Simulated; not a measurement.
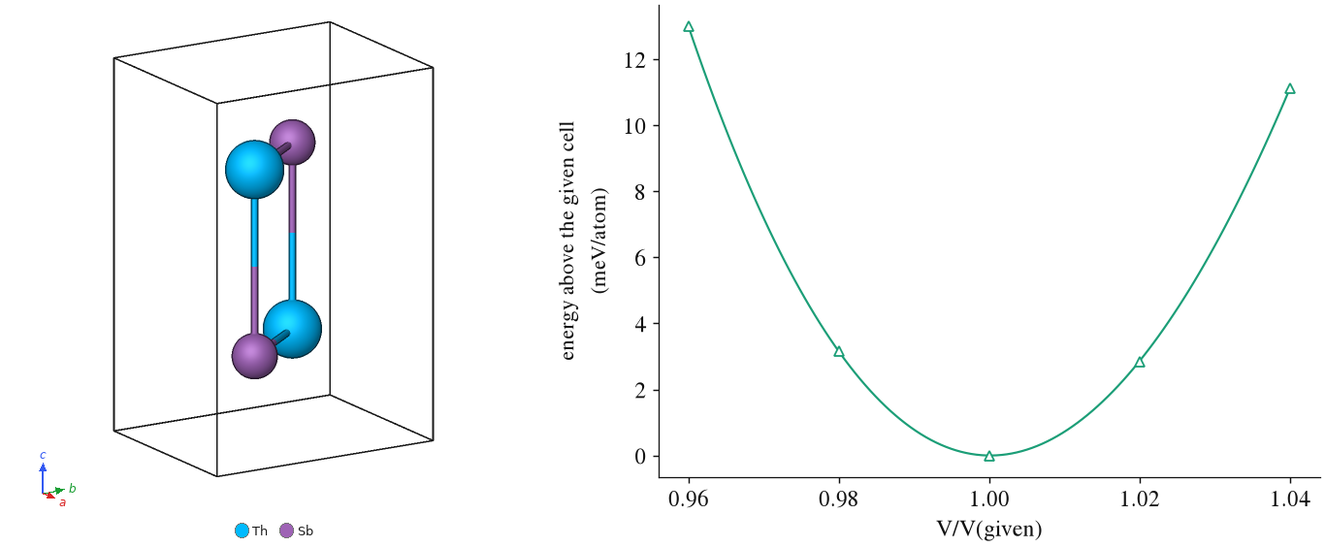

Plotted: energy above the given cell against V/V(given) for ThSb, space group P6_3/mmc (No. 194) (cell built by us, not taken from a database). The conventional cell is drawn beside the plot.

The given structure:
```
CELL_PARAMETERS angstrom
5.36061 0.00000 0.00000
-2.68030 4.64242 0.00000
0.00000 0.00000 6.20940
ATOMIC_POSITIONS crystal
Th 0.66667 0.33333 0.06260
Th 0.33333 0.66667 0.56260
Sb 0.66667 0.33333 0.56260
Sb 0.33333 0.66667 0.06260
```

Method: plane-wave density functional theory, PAW datasets, Gaussian smearing 0.05 eV: equation of state, the given cell scaled in volume with shape and atoms relaxed at each volume (as far as symmetry leaves them free); third-order Birch-Murnaghan fit. Level: PBEsol, no spin polarisation.

```csv
setting,value
PAW set,soft_2
wave cutoff,420 eV
k mesh,8×8×6
```

V(given) is 38.63 Å³/atom.

From this curve and the settings, what does the calculation give for the pressure at the same points?

The pressure falls from 2.783 GPa at V/V(given) 0.96 to −2.238 GPa at 1.04, and changes sign near 1.00.

```json
{"V/V(given)": "0.96", "pressure (GPa)": "2.783"}
{"V/V(given)": "0.98", "pressure (GPa)": "1.319"}
{"V/V(given)": "1.00", "pressure (GPa)": "0.000"}
{"V/V(given)": "1.02", "pressure (GPa)": "-1.178"}
{"V/V(given)": "1.04", "pressure (GPa)": "-2.238"}
```

Wall-clock times with 4 atoms in the input, where recorded: PBEsol fixed-volume relaxation (4 runs), 15 to 16 s each; PBEsol single point, 20 s. They ran on 4 threads (processor not recorded). Launch command: `dft run input.yaml --threads 4 --pin off --max-ram 4096MiB --backend cpu --events-out ev --progress --plain --runs-dir out`. This isn't a like-for-like benchmark. The program was a development build.
